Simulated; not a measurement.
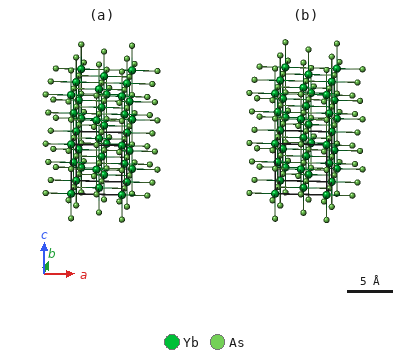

The structure of crystalline YbAs (a generated structure, set up in Fm-3m) before (left) and after (right) a relaxation, at one scale.

Style: ball-and-stick. Shown: the conventional cell (4 times the calculation's cell), repeated 1 × 2 × 2 with one cell outlined, from a free direction. Lengths and directions refer to the drawn axes.

Case: cell and atoms relaxed from a first guess.

Level of theory: DFT, PBE, PAW with the program's default frozen-core files, scalar-relativistic. Settings: plane-wave cutoff 420 eV; k-point mesh 10 × 10 × 10; occupations fermi dirac; smearing width 0.05 eV; no spin polarisation; cell and atoms relaxed; force threshold 0.005 eV/Å; at most 80 steps.

> Summarise the run.

Over 3 accepted moves (4 points after the start) the energy falls by 16.9 meV per cell of the calculation. All forces vanish by symmetry, so only the cell relaxes. Pressure: 2.72 GPa at the start and 0.01 GPa at the end. The SCF was repeated once at an unchanged geometry on a basis and grid sized afresh for the cell, which shifted the energy by 0.3 meV per cell of the calculation at most. The atoms keep their places relative to the cell (all moves are under 0.005 Å). The drawn cell changes as follows: a = b = c 5.724 → 5.807 Å (+1.4 %); the volume changes by +4.4 %. Some distances before and after: As–Yb 2.862 → 2.903 Å. The space group stays Fm-3m (No. 225). The run took roughly 10 core-seconds on a shared host.
